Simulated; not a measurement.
Hf4Te8CO (slab)

```yaml
crystal:
  lattice:
    - [7.73103, 0.00000, 0.00000]
    - [-3.86552, 6.69527, 0.00000]
    - [0.00000, 0.00000, 22.65913]
  atoms:
    - { symbol: Hf, position: [0.00000, 0.00000, 0.25838] }
    - { symbol: Hf, position: [0.00000, 0.50000, 0.25838] }
    - { symbol: Hf, position: [0.50000, 0.00000, 0.25838] }
    - { symbol: Hf, position: [0.50000, 0.50000, 0.25838] }
    - { symbol: Te, position: [0.16667, 0.33333, 0.34022] }
    - { symbol: Te, position: [0.16667, 0.83333, 0.34022] }
    - { symbol: Te, position: [0.66667, 0.33333, 0.34022] }
    - { symbol: Te, position: [0.66667, 0.83333, 0.34022] }
    - { symbol: Te, position: [0.16667, 0.33333, 0.17653] }
    - { symbol: Te, position: [0.16667, 0.83333, 0.17653] }
    - { symbol: Te, position: [0.66667, 0.33333, 0.17653] }
    - { symbol: Te, position: [0.66667, 0.83333, 0.17653] }
    - { symbol: O, position: [0.41667, 0.50000, 0.46821] }
    - { symbol: C, position: [0.41667, 0.50000, 0.51896] }
```

A point of a scan over the structure, not its minimum; not relaxed (largest force 1.6 eV/Å); PAW files of the earlier set (soft_1).

These are results of DFT PBE+D3(BJ), scalar-relativistic, plane waves, PAW, not measurements.

Question: Predict the valence pseudo-density and electron localisation function between the atoms.

Answer: C–O (1.15 Å): the density is about 3.9 e/Å³ at the midpoint; the ELF peaks at about 0.85 between the atoms (inside overlapping PAW spheres, so only a guide); a multiple bond.

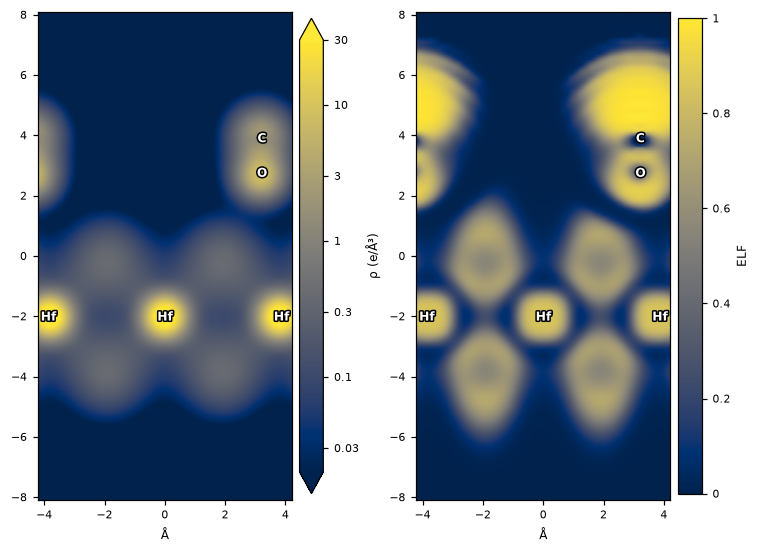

Computed valence pseudo-density and electron localisation function on the (010) plane of the calculation cell, a cut from vacuum to vacuum, in this order. 

The density is the valence pseudo-density of a PAW calculation; it isn't the true density close to the nuclei.

A run of the PBE+D3(BJ) single point behind this (14 atoms in its input) needed 4.2 min (wall time) on 2 threads of Arm Neoverse V2, with a peak memory of 3.3 GiB. Launch command: `dft run input.yaml --threads 2 --pin off --max-ram 6144MiB --backend cpu --events-out ev --progress --plain --runs-dir out`. The host was shared with other jobs. The program was a development build.
